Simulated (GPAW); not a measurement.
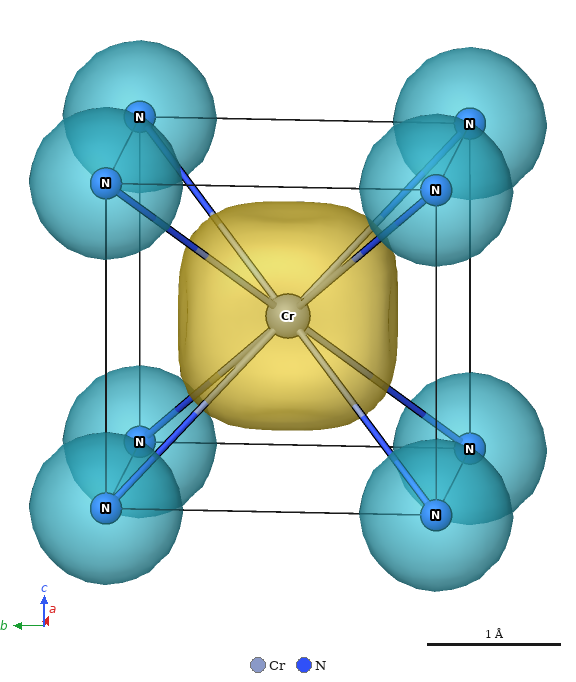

Figure 1: CrN. Isosurfaces of the magnetisation density (up minus down) at +0.06 (yellow) and −0.06 e/Å³ (cyan), seen at an oblique angle. Sticks mark near contacts.

Space group Pm-3m; a generated structure, not necessarily the stable one; spin-polarised.

Level of theory: Kohn-Sham DFT of a periodic cell, PBE, GPAW PAW data sets (gpaw-data 1.2.1) in GPAW.

> Describe the spin distribution.

The largest spin moments sit on Cr: +1.0 μB in one cell of 2 atoms, with smaller moments on other sites: N (up to −0.07 μB): parallel main moments, as the calculation's own cell holds one site of this kind. The cell of the calculation (2 atoms) carries 0.9 μB of net spin moment.

Time and hardware: the PBE single point behind this (2 atoms in its input) took 31 s of wall time on one thread of Arm Neoverse V2. The host was shared with other jobs, which can slow a run.
